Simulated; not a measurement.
Input of the run:

```
crystal:
  lattice:
    - [4.1322178046, 0.0, 0.0]
    - [0.0, 4.1322178046, 0.0]
    - [0.0, 0.0, 23.7657576928]
  atoms:
    - { symbol: Gd, position: [0.0, 0.0, 0.3246434732], spin: 7.85 }
    - { symbol: Se, position: [0.5, 0.5, 0.3034180745] }
    - { symbol: Gd, position: [0.5, 0.5, 0.4292720333], spin: 7.83 }
    - { symbol: Se, position: [0.0, 0.0, 0.4441180252] }
    - { symbol: Gd, position: [0.0, 0.0, 0.5707283061], spin: 7.83 }
    - { symbol: Se, position: [0.5, 0.5, 0.5558822395] }
    - { symbol: Gd, position: [0.5, 0.5, 0.6753565608], spin: 7.85 }
    - { symbol: Se, position: [0.0, 0.0, 0.6965812874] }
basis:
  ecutwfc: 420
kpoints:
  mp_grid: { grid: [7, 7, 1] }
  band_path:
    path: [[0.5, 0, 0], [0, 0, 0], [0.5, 0.5, 0], [0.5, 0, 0]]
    npoints: 12
hamiltonian:
  xc: pbe
  hubbard: { sites: [{ species: Gd, l: f, u_eff: 6.0 }] }
scf:
  occupations: { method: gaussian, width: 0.1 }
  lower_state_search: "off"
  n_extra_bands: 42
output:
  forces: true
  eigenvalues: true
  hubbard: { sites: [{ species: Gd, l: f }] }
  populations: true
  fatbands: true
  write_density: true
  write_potential: true
  elf: true
  volumetric_format: npy
magnetization:
  spin_polarized: true
efield:
  axis: 3
  dipole_correction: true
  ramp_width: 0.04
checkpoint:
  read: start.run
  write: ck
  compress: false
  write_wavefunctions: false
  write_every: 100000
```

Run as:
```bash
dft run input.yaml --threads 4 --pin off --max-ram 10240MiB --backend cpu --events-out ev --progress --plain --runs-dir out
```

What does the calculation give for the electronic structure? The path is X–Γ–M–X.

A metal: bands cross the Fermi level along this path. Bands cross the Fermi level on every line of the path. At M the nearest levels lie 0.20 eV below and 1.61 eV above the Fermi level.

The run may have settled in a state above the lowest, so this need not be the ground state. Spin-orbit coupling is left out, which matters for Gd.

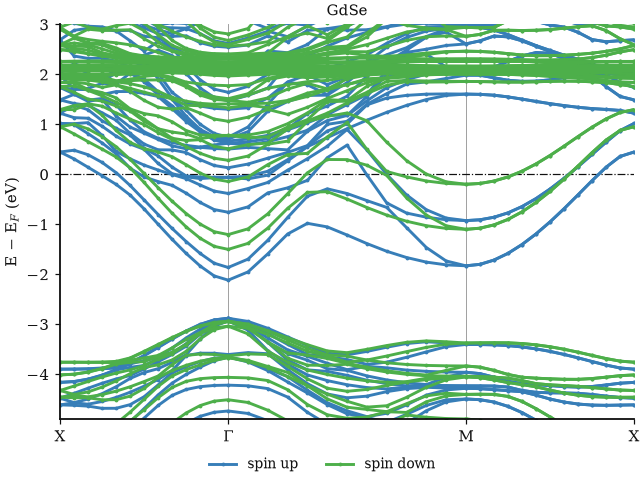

Band structure. Energies are counted from the Fermi level.

Run time: the run behind this (8 atoms in its input, 2 SCF iterations) needed 3.1 min (wall time) on 4 threads of Arm Neoverse V1, with a peak memory of 3.2 GiB. The host was shared, and the program was a development build.
